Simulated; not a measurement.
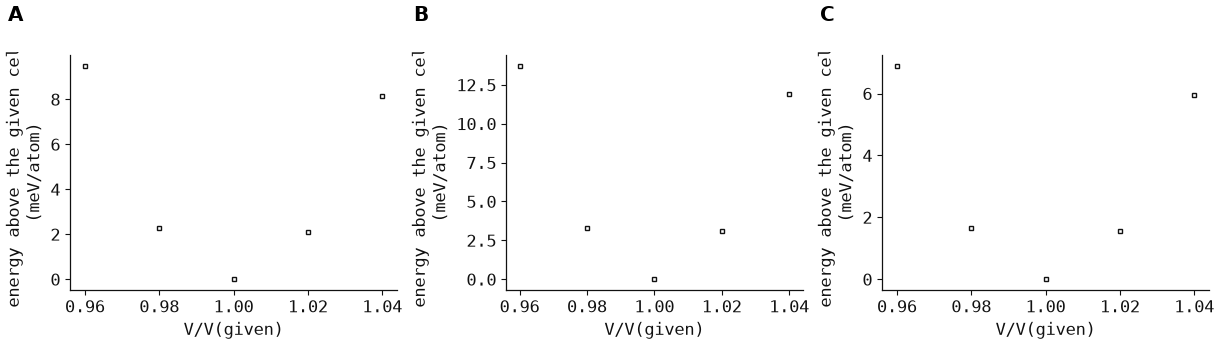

Each panel shows the energy above the given cell against V/V(given) for one of these solids: MgTe, P6_3mc (No. 186), 33.4 Å³/atom; ScTe, P6_3/mmc (No. 194), 25.3 Å³/atom; ZrS, Fm-3m (No. 225), 17.7 Å³/atom.

Computed with an electronic-structure code: plane-wave density functional theory, PAW datasets, Gaussian smearing 0.05 eV: equation of state, the given zero-pressure cell scaled in volume with shape and atoms relaxed. Level: r2SCAN with rVV10, no spin polarisation. The state reached is without moments.

### Match the panels to the solids.

A is ScTe (energy above the given cell from 0.00 meV/atom to 9.48 meV/atom); B is ZrS (energy above the given cell from 0.00 meV/atom to 13.71 meV/atom); C is MgTe (energy above the given cell from 0.00 meV/atom to 6.89 meV/atom).

For MgTe, limits of the calculation: no spin-orbit coupling, which matters for these elements.

For ScTe, limits of the calculation: no spin-orbit coupling, which matters for these elements.

Time and hardware: 15 of the runs behind this (inputs of 2 to 4 atoms) took 1.1 to 15 s of wall time each (median 11 s), on 4 threads of Arm Neoverse V1 or Arm Neoverse V2. The hosts were shared, and the program was a development build.
